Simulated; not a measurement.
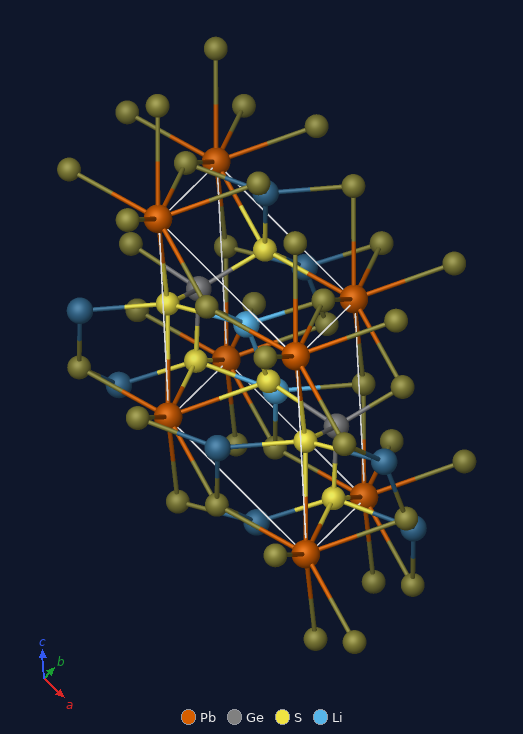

View slightly off an axis, drawn as a ball-and-stick model. The lines enclose the cell (the run's own, in a reduced setting); boundary atoms appear with their images. Bonds that leave the box are completed with the atoms at their other ends, in fainter colours.

```
CELL_PARAMETERS angstrom
-3.22426 3.23632 3.82776
3.22636 3.26371 -3.84901
-3.28279 -3.23843 -3.87519
ATOMIC_POSITIONS crystal
Pb 0.00052 0.98690 0.01376
Ge 0.02999 0.53274 0.52257
S 0.97984 0.11897 0.53220
S 0.39722 0.86260 0.88008
S 0.99795 0.49408 0.14763
S 0.57091 0.44096 0.45757
Li 0.51692 0.24284 0.76461
Li 0.47768 0.75096 0.25444
```

Results below were computed with DFT, PAW plane waves, PBE; the settings were a 420 eV plane-wave basis, k-points about 0.34 Å⁻¹ apart, Fermi-Dirac smearing of 0.1 eV, no spin polarisation.

Q: How charged are the atoms, by the Bader scheme?

A: Li +0.87 e; Ge +1.30 e; Pb +1.06 e; S -1.05 to -1.00 e.

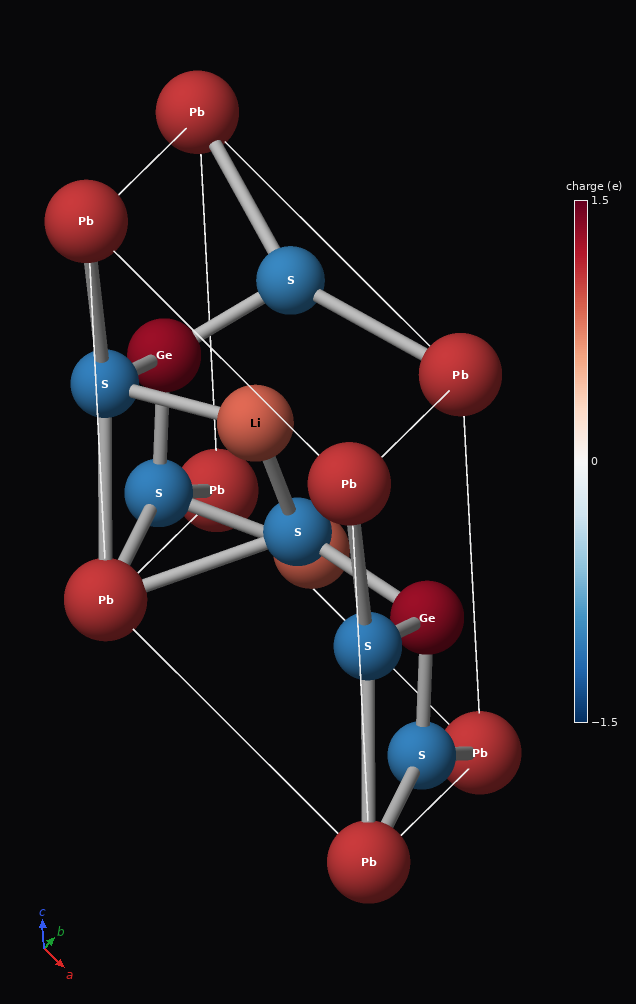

The atoms coloured by those charges.

The picture shows a known structure type with the cell strained and the atoms shaken on purpose; the geometry isn't optimised. A calculation with the program used it as input.

At this level of theory the cell isn't at rest (force components up to 3.2 eV/Å), so its distances can differ from those at equilibrium, the more so the softer the solid.

The run behind this (8 atoms in its input) took 39 s of wall time on 2 threads (processor not recorded). The program was a development build.
